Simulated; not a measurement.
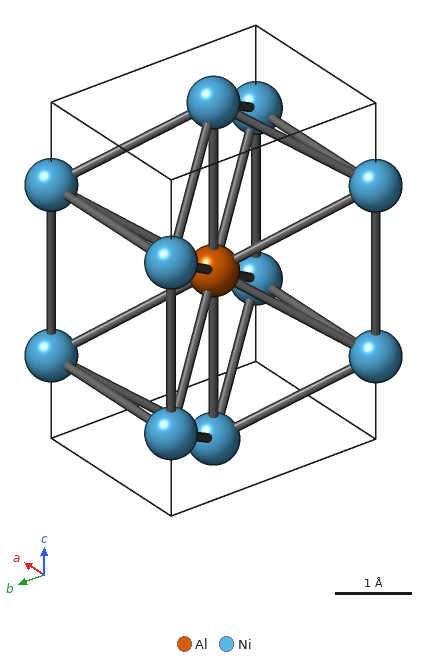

Lattice vibrations of crystalline AlNi3 (a generated structure), space group Pmmm (No. 47), at the zone centre. The picture is a ball-and-stick view of the cell of the calculation, seen from a free direction.

Theory: DFT PBE, scalar-relativistic, plane waves, PAW. Settings: plane-wave cutoff 420 eV; k-point mesh 20 × 14 × 10; occupations fermi dirac; smearing width 0.15 eV; no spin polarisation.

The frequencies depend somewhat on the k-mesh and the smearing.

List the optical modes.

Answer. The calculation's cell holds 4 atoms, so there are 9 optical modes, in 9 levels. The optical modes span B₂g + 2B₃u + B₃g + 2B₁u + 2B₂u + A_g. No level is unstable.

```json
{"level": "1", "symmetry": "B₂g", "frequency (cm⁻¹)": "157", "activity": "Raman-active"}
{"level": "2", "symmetry": "B₃u", "frequency (cm⁻¹)": "182", "activity": "infrared-active"}
{"level": "3", "symmetry": "B₃g", "frequency (cm⁻¹)": "190", "activity": "Raman-active"}
{"level": "4", "symmetry": "B₁u", "frequency (cm⁻¹)": "213", "activity": "infrared-active"}
{"level": "5", "symmetry": "B₂u", "frequency (cm⁻¹)": "236", "activity": "infrared-active"}
{"level": "6", "symmetry": "A_g", "frequency (cm⁻¹)": "244", "activity": "Raman-active"}
{"level": "7", "symmetry": "B₃u", "frequency (cm⁻¹)": "252", "activity": "infrared-active"}
{"level": "8", "symmetry": "B₁u", "frequency (cm⁻¹)": "313", "activity": "infrared-active"}
{"level": "9", "symmetry": "B₂u", "frequency (cm⁻¹)": "314", "activity": "infrared-active"}
```

The crystal is a metal, so free carriers screen the infrared response.

The displacement patterns, 6 of the levels:

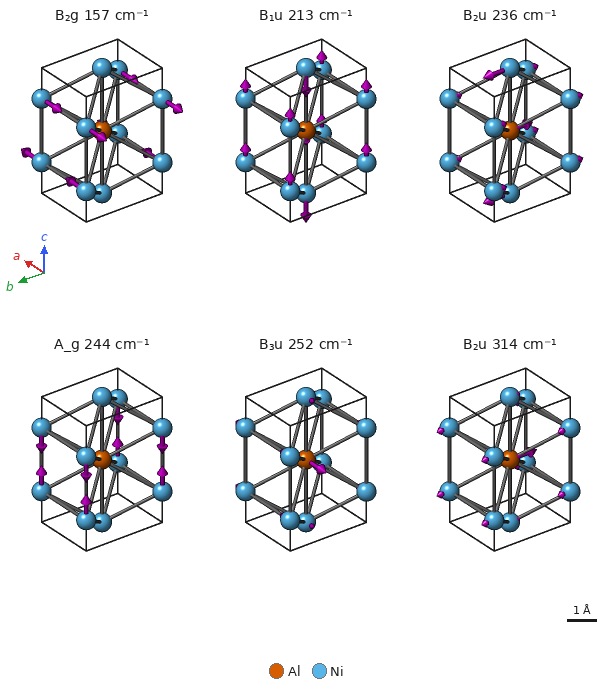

Limits of the set-up: an element that often carries a moment was run without spin polarisation.

Time and hardware: the PBE phonon run behind this took 68 min of wall time on 4 threads of AMD EPYC (Zen 3), with a peak memory of 4.3 GiB. Launch command: `dft run input.yaml --threads 4 --pin off --max-ram 8192MiB --backend cpu --events-out ev --progress --plain --runs-dir out`. The host was shared, and the program was a development build.
